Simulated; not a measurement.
# Run report: Bi, geometry relaxation

Bi (P6/mmm, 1 atom in the cell), computed with DFT, PBE, PAW with the program's default frozen-core files, scalar-relativistic, no spin polarisation.

Its volume is 0.40 times that of the source entry. It belongs to a series of runs on one base structure; here: shape and atoms relaxed at 0.4 of the volume.

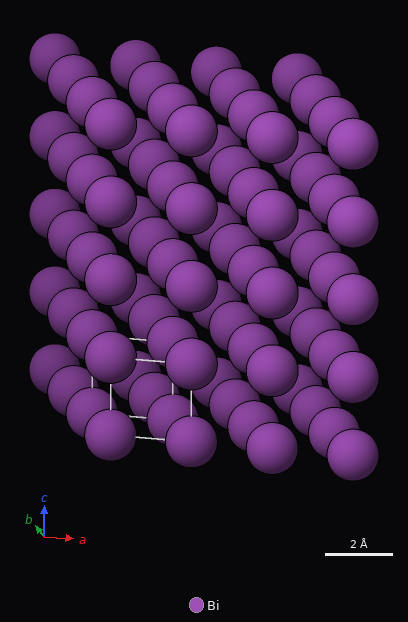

Figure 1. The input geometry (spheres-only view of the cell of the calculation, repeated 3 × 3 × 4, seen slightly off an axis). An atom can appear more than once, as a periodic image.

### The input
```yaml
crystal:
  lattice:
    - [2.5400492441, 0.0, 0.0]
    - [-1.270024622, 2.1997471722, 0.0]
    - [0.0, 0.0, 2.4185164962]
  atoms:
    - { symbol: Bi, position: [0.0, 0.0, 0.0] }
kpoints:
  mp_grid: { grid: [14, 14, 13] }
scf:
  occupations: { method: fermi_dirac, width: 0.1 }
hamiltonian:
  xc: pbe
  pseudopotentials: { kind: paw }
output:
  forces: true
  stress: true
  write_density: true
  write_potential: true
  elf: true
  volumetric_format: npy
relax:
  f_tol: 0.005
  max_steps: 30
  cell: { stress_tol: 0.75, fix: [volume] }
```

Hardware: 1 thread of Arm Neoverse V1, 112 GiB of memory available, shared host.

Launch command:
```bash
dft run input.yaml --threads 1 --pin off --max-ram 2048MiB --backend cpu --events-out ev --progress --plain --runs-dir out
```

### Output
```
Engine: dft, aarch64-unknown-linux-gnu
Pseudopotentials: kind: paw
Pseudopotential: Bi, paw, valence charge 15, recommended cutoff 420 eV (normal), Bi.paw
Functional definition: PBE
  parameter kappa = 0.804
  parameter beta = 0.06672455060314922
  exchange = pbe_x(kappa = kappa, mu = beta*pi^2/3)
  correlation = pbe_c(beta = beta)
Crystal: 1 atoms, lattice volume = 13.513 Å³
Basis set: ecut = 420 eV, 255 PW (Γ), exchange–correlation on 36×36×36 points (8 copies of the dense FFT grid, shifted against one another)
Bands: 12, of which v1, the nominal top of the filled ones, is band 8 counted from 1 (7 counted from 0)
Symmetry: 24 space group operations
Space group: P6/mmm (ITA 191), of the structure as read, at distance tolerance 2.4e-5 Å
k-points: 168 of 2548
Non-local potential: Bi, projectors of the file, l = 0: 2, l = 1: 2, l = 2: 2, l = 3: 2
PAW form: soft (Blöchl's): semilocal exchange-correlation on the pseudo side does not see the compensation charge
PAW one-centre angular grid: Bi, 590 points (default); XC on 64 Gauss nodes
Initial density: superposition of atomic densities (neutral atoms: chi_scale 0, normalization atom), corrected by the library's trained network
Initial wavefunctions: pseudopotential atomic-orbital guess
Functional: x = pbe(κ = 0.804, μ = 0.2195149727645171), c = pbe(β = 0.06672455060314922)
SCF iter   1: F=—  HF=-12386.460457 eV  |F-HF|=—  |Δ(HF+E_count)|=         —  Δρ=1.62e-2  dr2=2.33e-2  ethr=1.77e-3  ⟨swp⟩=6.6  Hψ=13854  notcnv=0
preconditioner: auto → none  [metal: Δε(μ)=0.055 eV  Ē_g=29.618 eV  σ=0.100 eV  W_gap=0.14  n_scr=2 (ndim 8)  ℏωp=39.1 eV  f_vac=0.000  D(μ)=0.36/eV (n_scr^D=0)  sad-step TF]
SCF iter   2: F=—  HF=-12386.453010 eV  |F-HF|=—  |Δ(HF+E_count)|=   7.45e-3  Δρ=9.59e-3  dr2=8.80e-3  ethr=1.55e-4  ⟨swp⟩=1.8  Hψ=3635  notcnv=0  defer=15
SCF iter   3: F=—  HF=-12386.448213 eV  |F-HF|=—  |Δ(HF+E_count)|=   4.80e-3  Δρ=1.22e-3  dr2=9.38e-5  ethr=5.86e-5  ⟨swp⟩=2.4  Hψ=3835  notcnv=0  defer=16
SCF iter   4: F=—  HF=-12386.448277 eV  |F-HF|=—  |Δ(HF+E_count)|=   6.43e-5  Δρ=5.43e-4  dr2=3.02e-5  ethr=6.25e-7  ⟨swp⟩=2.0  Hψ=3347  notcnv=0  defer=24
SCF iter   5: F=—  HF=-12386.448262 eV  |F-HF|=—  |Δ(HF+E_count)|=   1.51e-5  Δρ=1.60e-4  dr2=2.54e-6  ethr=2.01e-7  ⟨swp⟩=2.8  Hψ=3381  notcnv=0  defer=24
SCF iter   6: F=-12386.448261 eV  HF=-12386.448261 eV  |F-HF|=1.79e-8  |Δ(HF+E_count)|=   1.33e-6  Δρ=1.22e-5  dr2=1.91e-8  ethr=6.67e-10  ⟨swp⟩=8.3  Hψ=13656  notcnv=0
SCF 1 converged in 6 iterations: F = -12386.448261 eV  dr2 = 1.91e-8
  greatest PAW one-centre occupation: 0.991 electrons in one spin orbital (limit 2), on the Bi atom at site 0 (counted from 0), in its partial waves of l = 2
relax step   1: F+E_penalty+E_count = -12386.44826087 eV  Δ(F+E_penalty+E_count) = +0.000e0 eV  max|allowed force component| = 0.000e0 eV/Å  Δτ_max = 0.0000 Å  P = +374.456 GPa  Ω = 13.513 Å³  fix = [volume]  reactions: volume +374.456 GPa  (6 SCF iters, dr2 threshold 1.00e-7 eV, accepted)
Basis set: ecut = 420 eV, 253 PW (Γ), exchange–correlation on 36×36×36 points (8 copies of the dense FFT grid, shifted against one another)
Initial density: handed on by an earlier stage of this run
Initial wavefunctions: those handed on with the density
iter 1 solved again at ethr=9.86e-7 eV; its pass at ethr=3.10e-3 eV (dr2=1.48e-4 eV) is discarded
SCF iter   1: F=—  HF=-12386.437949 eV  |F-HF|=—  |Δ(HF+E_count)|=         —  Δρ=1.82e-3  dr2=1.39e-4  ethr=9.86e-7  ⟨swp⟩=3.1  Hψ=19093  notcnv=0
preconditioner: auto → none  [metal: Δε(μ)=0.106 eV  Ē_g=29.745 eV  σ=0.100 eV  W_gap=0.26  n_scr=2 (ndim 8)  ℏωp=39.1 eV  f_vac=0.000  D(μ)=0.34/eV (n_scr^D=0)]
SCF iter   2: F=—  HF=-12386.437944 eV  |F-HF|=—  |Δ(HF+E_count)|=   4.49e-6  Δρ=8.87e-4  dr2=3.19e-5  ethr=9.26e-7  ⟨swp⟩=1.0  Hψ=2017  notcnv=0
SCF iter   3: F=—  HF=-12386.437942 eV  |F-HF|=—  |Δ(HF+E_count)|=   2.00e-6  Δρ=7.88e-5  dr2=6.48e-7  ethr=2.12e-7  ⟨swp⟩=1.1  Hψ=2084  notcnv=0
SCF iter   4: F=-12386.437942 eV  HF=-12386.437942 eV  |F-HF|=2.67e-9  |Δ(HF+E_count)|=   3.42e-7  Δρ=8.94e-6  dr2=2.54e-9  ethr=6.67e-10  ⟨swp⟩=9.8  Hψ=13583  notcnv=0
SCF 2 converged in 4 iterations: F = -12386.437942 eV  dr2 = 2.54e-9
  Residual-converged pass: ⟨swp⟩=1.1  Hψ=2710  notcnv=0  max |occ|·‖R‖ = 7.1e-9 eV (tolerance 1.0e-8 eV)  dr2=2.54e-9  dr2_onsite=1.11e-9  max |Δocc| = 9.6e-10
relax step   2: F+E_penalty+E_count = -12386.43794193 eV  Δ(F+E_penalty+E_count) = +1.032e-2 eV  max|allowed force component| = 0.000e0 eV/Å  Δτ_max = 0.0000 Å  P = +373.728 GPa  Ω = 13.513 Å³  energy of the carried Pulay correction = -5.302e-5 eV  fix = [volume]  (4 SCF iters, dr2 threshold 1.00e-7 eV, rejected (line search))
iter 1 solved again at ethr=4.31e-7 eV; its pass at ethr=3.10e-3 eV (dr2=6.47e-5 eV) is discarded
SCF iter   1: F=—  HF=-12386.455443 eV  |F-HF|=—  |Δ(HF+E_count)|=         —  Δρ=1.15e-3  dr2=5.71e-5  ethr=4.31e-7  ⟨swp⟩=2.8  Hψ=18254  notcnv=0
preconditioner: auto → none  [metal: Δε(μ)=0.019 eV  Ē_g=29.733 eV  σ=0.100 eV  W_gap=0.05  n_scr=2 (ndim 8)  ℏωp=39.1 eV  f_vac=0.000  D(μ)=0.42/eV (n_scr^D=0)]
SCF iter   2: F=—  HF=-12386.455443 eV  |F-HF|=—  |Δ(HF+E_count)|=   4.52e-7  Δρ=5.62e-4  dr2=1.33e-5  ethr=3.81e-7  ⟨swp⟩=1.0  Hψ=2016  notcnv=0
SCF iter   3: F=—  HF=-12386.455445 eV  |F-HF|=—  |Δ(HF+E_count)|=   1.58e-6  Δρ=2.91e-5  dr2=9.01e-8  ethr=8.89e-8  ⟨swp⟩=1.0  Hψ=2016  notcnv=0
SCF iter   4: F=—  HF=-12386.455446 eV  |F-HF|=—  |Δ(HF+E_count)|=   6.59e-7  Δρ=6.28e-6  dr2=1.06e-9  ethr=1.50e-11  ⟨swp⟩=7.8  Hψ=13044  notcnv=0
SCF iter   5: F=-12386.455446 eV  HF=-12386.455446 eV  |F-HF|=1.82e-12  |Δ(HF+E_count)|=   1.18e-9  Δρ=8.56e-7  dr2=4.67e-11  ethr=7.09e-12  ⟨swp⟩=5.7  Hψ=10334  notcnv=0
SCF 3 converged in 5 iterations: F = -12386.455446 eV  dr2 = 4.67e-11
relax step   3: F+E_penalty+E_count = -12386.45544573 eV  Δ(F+E_penalty+E_count) = -7.185e-3 eV  max|allowed force component| = 0.000e0 eV/Å  Δτ_max = 0.0000 Å  P = +373.777 GPa  Ω = 13.513 Å³  energy of the carried Pulay correction = -2.093e-5 eV  fix = [volume]  reactions: volume +373.777 GPa  (5 SCF iters, accepted)
Initial wavefunctions: pseudopotential atomic-orbital guess (no wavefunctions were taken with the density)
iter 1 solved again at ethr=1.79e-7 eV; its pass at ethr=3.10e-3 eV (dr2=2.69e-5 eV) is discarded
SCF iter   1: F=—  HF=-12386.455468 eV  |F-HF|=—  |Δ(HF+E_count)|=         —  Δρ=2.24e-5  dr2=8.71e-9  ethr=1.79e-7  ⟨swp⟩=4.0  Hψ=20343  notcnv=0
eigensolver tolerance schedule: the retry pair's looser diagonalisation over-reported the residual by 3090.73 of it (diagonalisation noise at 0.22 of the residual, at the tolerance the schedule requests for it); recorded, not acted on — ethr = c·dr2/N_el stays at c = 1.0e-1
preconditioner: auto → none  [metal: Δε(μ)=0.019 eV  Ē_g=29.732 eV  σ=0.100 eV  W_gap=0.05  n_scr=2 (ndim 8)  ℏωp=39.1 eV  f_vac=0.000  D(μ)=0.42/eV (n_scr^D=0)]
SCF iter   2: F=—  HF=-12386.455468 eV  |F-HF|=—  |Δ(HF+E_count)|=   2.47e-7  Δρ=1.12e-5  dr2=2.00e-9  ethr=1.50e-11  ⟨swp⟩=8.9  Hψ=15786  notcnv=0
SCF iter   3: F=-12386.455468 eV  HF=-12386.455468 eV  |F-HF|=7.28e-12  |Δ(HF+E_count)|=   5.14e-9  Δρ=8.80e-7  dr2=3.99e-11  ethr=1.33e-11  ⟨swp⟩=5.5  Hψ=10696  notcnv=0
SCF 4 converged in 3 iterations: F = -12386.455468 eV  dr2 = 3.99e-11
relax step   4: F+E_penalty+E_count = -12386.45546788 eV  Δ(F+E_penalty+E_count) = -2.215e-5 eV  max|allowed force component| = 0.000e0 eV/Å  Δτ_max = 0.0000 Å  P = +373.791 GPa  Ω = 13.513 Å³  fix = [volume]  reactions: volume +373.791 GPa  stress off target by 2.40e-1 GPa on what of the cell is left free  SCF on the basis re-selected at this cell (its energy is not comparable with the rows above)  (3 SCF iters)
```

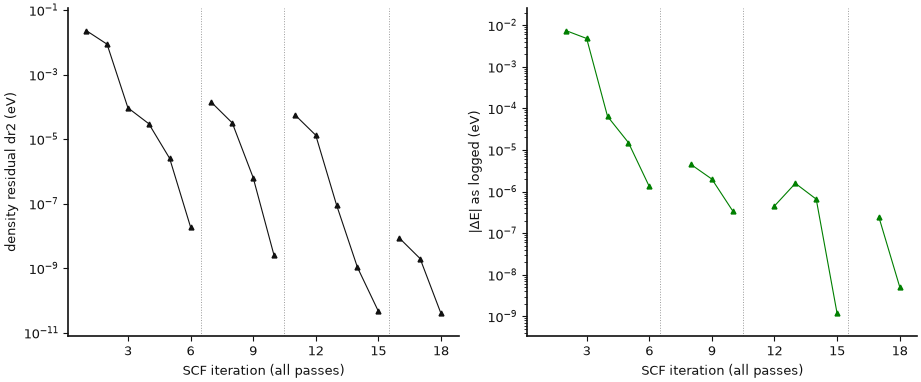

Figure 2. Convergence of the self-consistent field: density residual dr2 and size of the energy change against the SCF iteration. The dotted lines part the SCF passes of the relaxation: geometry steps, rejected trials and re-solves on a re-selected basis. The passes take 6, 4, 5 and 3 iterations.

```
basis re-selected at this cell: Δ(F+E_penalty+E_count) = -2.215e-5 eV, ΔP = +0.014 GPa vs the last step (what re-selecting the basis moved, of the pressure what is left beyond the Pulay correction that the steps carried, after the strain that the cell walked since its last selection, with what the two solves' SCF thresholds leave and, on support functions, any second-order correction that the steps lacked; it is no measure of the basis error at this ecutwfc). This SCF's stress stands 2.40e-1 GPa from its target on what of the cell is left free (relax.cell.stress_tol is 7.50e-1 GPa) and its largest allowed force component is 0.00e0 eV/Å (relax.f_tol is 5.00e-3 eV/Å): within both
SCF converged after 3 iterations
Free energy (F): -12386.455468 eV
Harris-Foulkes:  -12386.455468 eV  (|F-HF|=7.28e-12)
Internal energy: -12386.441826 eV  (E = F + TS)
E sigma→0 (E₀):  -12386.448647 eV
Entropy (-TS):   -0.013642 eV (-13.642 meV/atom)
Fermi energy:    33.408452 eV
--- Per-component energies (eV) ---
  E_band       = 188.100923
  E_kinetic    = 334.250915
  E_local      = -760.843093  (includes V_loc(G=0)·N_el)
  E_nonlocal   = 565.822667
  E_hartree    = 246.092790
  E_xc         = -163.875817
  E_vxc        = -160.982773  (∫ρ·V_xc dr)
  E_paw        = -10662.372855  (= ΣΔE_a)
  E_vpaw       = -282.331765  (= ΣTr[D̂ρ^β])
  E_aug_tail   = -0.000432  (compensation charges beyond the density's cutoff)
  E_ewald      = -1945.516002
  E_smearing   = -0.013642  (= −TS)
  E_closure    = -0.000000  (closes the sum)
  Σ components = -12386.455468   (vs F -12386.455468, Δ=0.00e0)
--- Forces (eV/Å), atoms counted from 1 ---
  atom   1  Bi    -0.00000000     0.00000000     0.00000000
  max |Σ_I F_I| component: 6.57e-32 eV/Å
--- Stress (GPa, compression-positive) ---
      373.670951       0.000000       0.000000
        0.000000     373.670951      -0.000000
        0.000000      -0.000000     374.031323
  P = ⅓ Tr σ = 373.7911 GPa (3737.911 kbar)
--- Band table (eV; the first three rows and the last of 168) ---
  k-point 0: bands = ["4.4985", "6.4514", "6.4514", "8.3677", "8.3677", "8.7716", "37.0878", "38.8129", "41.8455", "41.8455", "44.9799", "49.2483"]
  k-point 1: bands = ["4.6302", "6.4631", "6.4631", "8.2956", "8.2956", "8.9662", "35.5372", "38.9292", "42.2212", "42.2212", "46.6406", "48.9707"]
  k-point 2: bands = ["4.9770", "6.4956", "6.4956", "8.0994", "8.0994", "9.5798", "32.5472", "39.2661", "43.3184", "43.3184", "48.2583", "48.2583"]
  k-point 167: bands = ["5.9003", "6.1666", "6.9607", "7.5133", "8.9898", "26.3575", "28.2133", "29.1464", "31.0173", "34.7838", "35.5202", "52.6747"]
--- Relaxed structure (3 steps of the walk, 2 accepted, 1 SCFs on fresh bases) ---
  F+E_penalty+E_count = -12386.45546788 eV   max|allowed force component| = 0.000e0 eV/Å   (the final SCF, on the basis selected at the relaxed cell)
  cell:  # Å, volume = 13.5134 Å³
    - [2.5510113425253405, -2.899208468405126e-11, -2.2953671740884286e-30]
    - [-1.2755056712375623, 2.209240627983687, 1.7491044350328434e-19]
    - [0.0, 1.9230564235220957e-19, 2.3977756611043706]
  atoms:
    - { symbol: Bi, position: [0.0, 0.0, 0.0] }
```

### File rho_z.tsv
```
# z_ang	rho[e/angstrom^3]
# format = dft-planar-average/11
# lattice	2.551011343	-0.000000000	-0.000000000
# lattice	-1.275505671	2.209240628	0.000000000
# lattice	0.000000000	0.000000000	2.397775661
# sites	1
# site	83	0.000000000	0.000000000	0.000000000
0.000000	2.112685e0
0.133210	2.032793e0
0.266420	1.812626e0
0.399629	1.497618e0
0.532839	1.145933e0
0.666049	8.229223e-1
0.799259	5.879206e-1
0.932468	4.563071e-1
1.065678	3.922272e-1
1.198888	3.708185e-1
1.332098	3.922272e-1
1.465307	4.563071e-1
1.598517	5.879206e-1
1.731727	8.229223e-1
1.864937	1.145933e0
1.998146	1.497618e0
2.131356	1.812626e0
2.264566	2.032793e0
```

### File v_z.tsv
```
# z_ang	v_es[eV]	v_tot[eV]
# format = dft-planar-average/11
# xc	pbe
# density_cutoff_ev	1680
# datasets	Bi=:simpson_from_first_knot:soft
# lattice	2.551011343	-0.000000000	-0.000000000
# lattice	-1.275505671	2.209240628	0.000000000
# lattice	0.000000000	0.000000000	2.397775661
# sites	1
# site	83	0.000000000	0.000000000	0.000000000
0.000000	-6.565818e0	-2.375621e1
0.133210	-5.533351e0	-2.257234e1
0.266420	-2.452923e0	-1.907613e1
0.399629	2.471837e0	-1.350305e1
0.532839	8.605722e0	-6.498425e0
0.666049	1.483258e1	8.025658e-1
0.799259	1.993747e1	7.031561e0
0.932468	2.333832e1	1.133146e1
1.065678	2.521781e1	1.365831e1
1.198888	2.582215e1	1.434771e1
1.332098	2.521781e1	1.365831e1
1.465307	2.333832e1	1.133146e1
1.598517	1.993747e1	7.031561e0
1.731727	1.483258e1	8.025658e-1
1.864937	8.605722e0	-6.498425e0
1.998146	2.471837e0	-1.350305e1
2.131356	-2.452923e0	-1.907613e1
2.264566	-5.533351e0	-2.257234e1
```

### Trajectory as extended XYZ (Å, eV, eV/Å), 4 frames, from step=1 to step=4
```
1
Lattice="2.5400 0.0000 0.0000 -1.2700 2.1997 0.0000 0.0000 0.0000 2.4185" Properties=species:S:1:pos:R:3:forces:R:3 step=1 energy=-12386.44826 pressure_GPa=374.46
Bi    0.0000    0.0000    0.0000    0.0000   0.0000   0.0000
1
Lattice="2.5681 0.0000 0.0000 -1.2840 2.2240 0.0000 0.0000 0.0000 2.3660" Properties=species:S:1:pos:R:3:forces:R:3 step=2 energy=-12386.43794 pressure_GPa=373.73 accepted=F
Bi    0.0000    0.0000    0.0000    0.0000   0.0000   0.0000
1
Lattice="2.5510 0.0000 0.0000 -1.2755 2.2092 0.0000 0.0000 0.0000 2.3978" Properties=species:S:1:pos:R:3:forces:R:3 step=3 energy=-12386.45545 pressure_GPa=373.78
Bi    0.0000    0.0000    0.0000    0.0000   0.0000   0.0000
1
Lattice="2.5510 0.0000 0.0000 -1.2755 2.2092 0.0000 0.0000 0.0000 2.3978" Properties=species:S:1:pos:R:3:forces:R:3 step=4 energy=-12386.45547 pressure_GPa=373.79
Bi    0.0000    0.0000    0.0000    0.0000   0.0000   0.0000
```

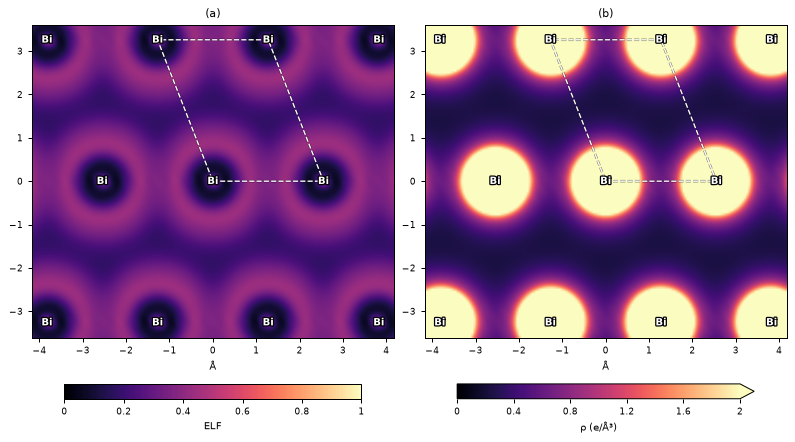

Figure 3. (a) ELF; (b) valence electron density on the (011) plane of the conventional cell. Atoms in the plane: Bi. Bi–Bi (2.55 Å): ρ is about 0.64 e/Å³ halfway; the ELF is about 0.35 at the midpoint, which marks nearly free electrons, as in a simple metal. Away from the nuclei the density in this plane falls to 0.24 e/Å³ at its lowest. In a PAW calculation such maps are meaningful between the atoms, not at the nuclei.

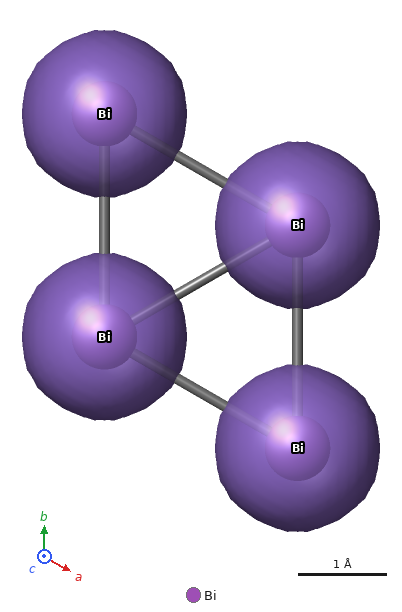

Figure 4. Isosurface of the valence pseudo-density at 1 e/Å³ (purple), seen along the c axis. Sticks mark near contacts. The outline is the cell set on symmetry axes. At this value the density breaks into separate islands; it holds about 65 % of the electrons treated as valence (semicore included). It is pinched off along the Bi–Bi (2.40 Å) and Bi–Bi (2.55 Å) contacts. On the grid the lowest density along these lines, outside the cores, is 0.8 e/Å³ (Bi–Bi, 2.40 Å) and 0.64 e/Å³ (Bi–Bi, 2.55 Å).

### Results in brief

```csv
quantity,value
outcome,converged
space group (tolerance 0.01 Å),P6/mmm (191)
electrons treated,15
free energy,−12386.4555 eV
Fermi energy,33.408 eV
pressure,373.79 GPa
final volume,13.51 Å³
largest force (length of the vector) at the end,under 0.001 eV/Å
final cell,"a = 2.551 Å, b = 2.551 Å, c = 2.398 Å, α = 90.00°, β = 90.00°, γ = 120.00°"
wall time,9.8 s
peak memory,0.31 GiB
```

### Notes

Spin–orbit coupling is left out, which matters for Bi. The cell is under a pressure of 374 GPa at this level, so it is not at its volume of zero pressure.
